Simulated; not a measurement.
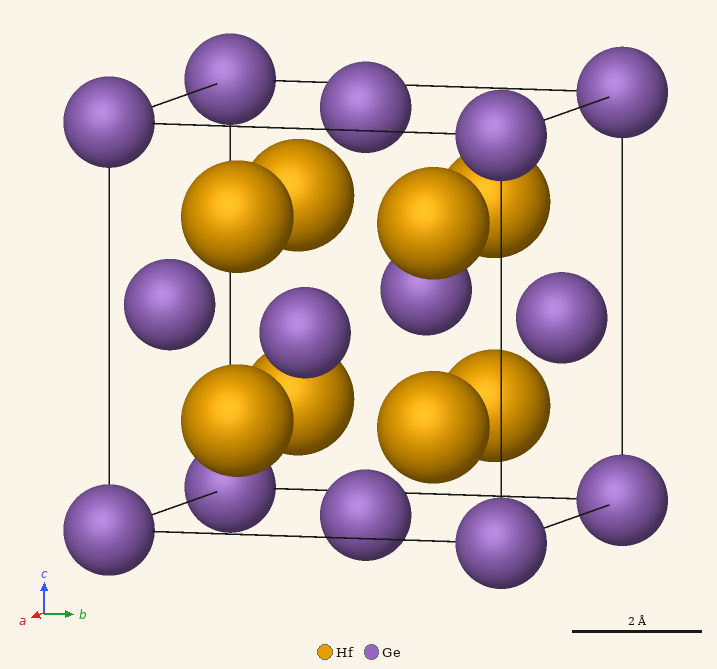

Shown here is a spheres-only view of the crystal, taken slightly off an axis. The wireframe shows the conventional unit cell. Cell: a = 6.37 Å, b = 6.37 Å, c = 6.37 Å, α = 90.00°, β = 90.00°, γ = 90.00°.

The cell started as a structure type filled with these elements by a generator (whether the compound takes this form wasn't checked). Earlier steps of the study, as a rule a relaxation of our own, may have changed the cell and positions, so they can lie some per cent off the listed ones. A calculation with the program used it as input.

What structure is drawn here?

Answer. Chemical formula Hf$_{2}$Ge. The lattice is face-centred cubic and the space group Fm-3m (No. 225). This arrangement goes by the name antifluorite. Content of the cell: 8 Hf, 4 Ge (Z = 4).

The numbers come from DFT PBE, scalar-relativistic, plane waves, PAW, using a 420 eV plane-wave basis, k-points about 0.14 Å⁻¹ apart, Gaussian smearing of 0.1 eV, no spin polarisation.

How large a gap does the method give, if there is one?

Answer. No gap: in this calculation bands cross the Fermi level.

What does a Bader analysis give?

Answer. Hf +0.96 e; Ge -1.91 e.

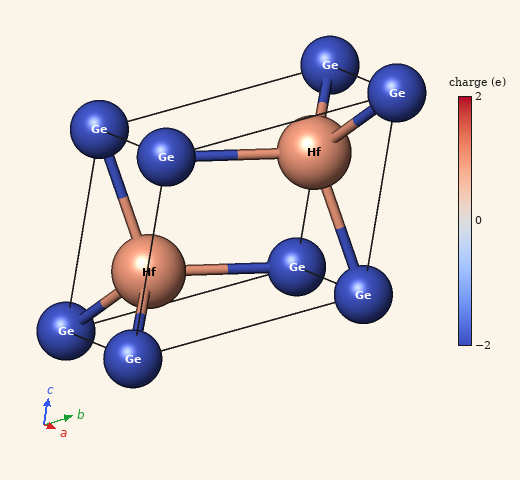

The atoms coloured by those charges. The run's cell of 3 atoms is drawn, so axes and origin can differ from the first picture.

Is the structure relaxed at this level of theory?

Answer. Yes. All forces vanish to within 0.01 eV/Å. The pressure is 0.0 GPa, close to zero.

The PBE single point behind this (3 atoms in its input) took 97 s of wall time on one thread of AMD EPYC (Zen 3), with a peak memory of 0.5 GiB. Command: `dft run input.yaml --threads 1 --pin off --max-ram 2560MiB --backend cpu --events-out ev --progress --plain --runs-dir out`. The host was shared, and the program was a development build.
